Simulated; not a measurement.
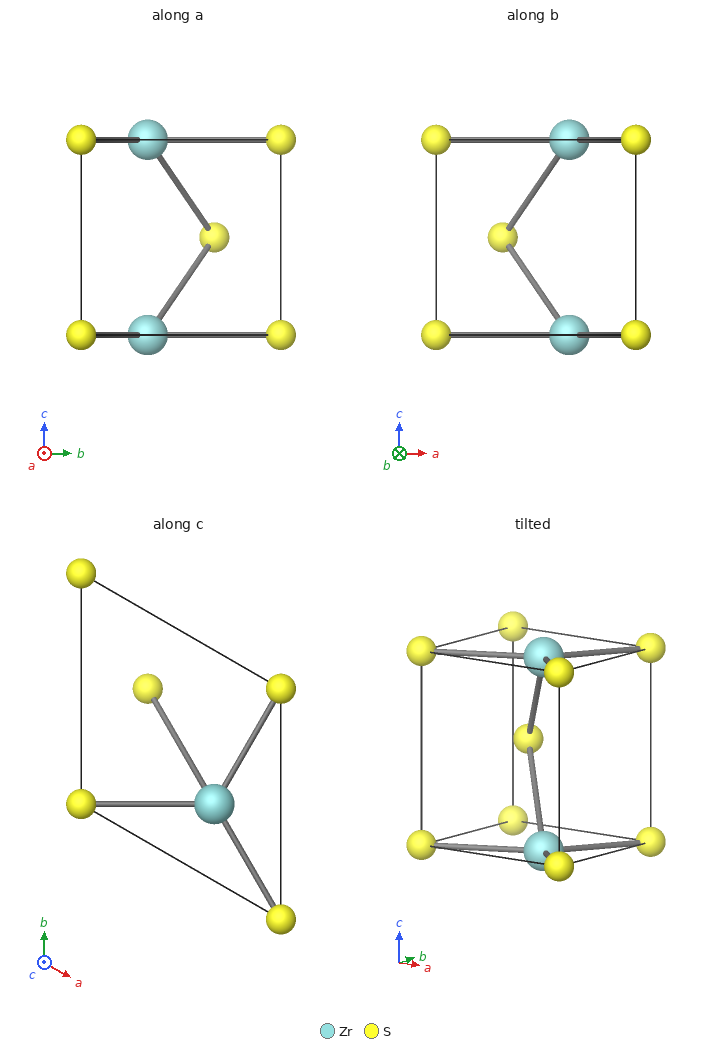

Crystal structure, ball-and-stick style, seen along the a axis, along the b axis, along the c axis and slightly off an axis. Lines trace the edges of the conventional unit cell.

Lattice parameters: a = 4.273 Å, b = 4.273 Å, c = 3.617 Å, α = 90.00°, β = 90.00°, γ = 120.00°.

**Give the atomic positions as a table of Wyckoff sites.**

Space group P-6m2 (No. 187).
| atom | site | x | y | z |
| --- | --- | --- | --- | --- |
| Zr | 1e | 0.6667 | 0.3333 | 0.0000 |
| S | 1a | 0.0000 | 0.0000 | 0.0000 |
| S | 1d | 0.3333 | 0.6667 | 0.5000 |

The structure comes from a structure type filled with these elements by a generator (whether the compound takes this form wasn't checked). Earlier steps of the study may have refined or changed the cell and positions. It was the input of a calculation with the program.

Cost: the PBE single point behind this (3 atoms in its input) took 5.5 s on one thread of Intel Xeon 6975P-C (Granite Rapids), with a peak memory of 0.39 GiB. The host was shared, so the time is rough. The program was a development build.
